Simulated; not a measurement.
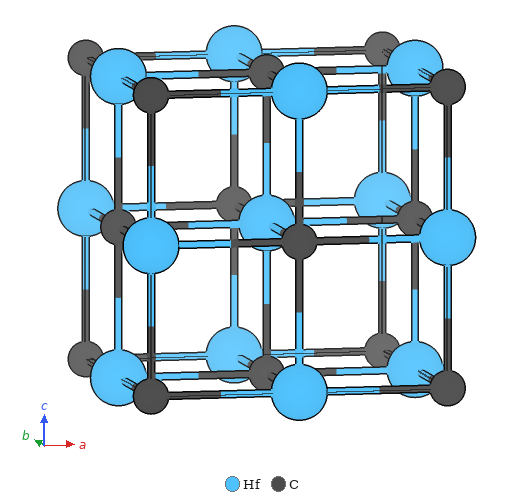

Ball-and-stick representation of a periodic structure, projected slightly off an axis. The lines enclose the conventional unit cell; boundary atoms appear with their images.

Unit-cell dimensions: a = 4.650 Å, b = 4.650 Å, c = 4.650 Å, α = 90.00°, β = 90.00°, γ = 90.00°.

Sticks mark C–Hf up to 2.93 Å (cut-off distances).

**Determine the stoichiometry.**

HfC. The cell holds 4 Hf, 4 C, counting shared atoms by their share.

**Identify the Bravais lattice.**

Face-centred cubic.

**Name the space group.**

Fm-3m (No. 225), with Hf on 4b and C on 4a.

**Which prototype does it follow?**

Rock salt (NaCl type).

**How many neighbours does Hf have, and of what kind?**

Six C in an octahedral arrangement at about 2.3 Å. Some metal-metal contacts may not be counted.

**What extended units do the bonds make?**

The bonds build a three-dimensional framework.

The starting point was a structure type known for this compound. Earlier steps of the study may have refined or changed the cell and positions. It went into a calculation with the program.

Timing: the r2SCAN single point behind this (2 atoms in its input) needed 2.1 s (wall time) on 4 threads of Arm Neoverse V1, with a peak memory of 0.4 GiB. Launch command: `dft run input.yaml --threads 4 --pin off --max-ram 9216MiB --backend cpu --events-out ev --progress --plain --runs-dir out`. The host was shared with other jobs. The program was a development build.
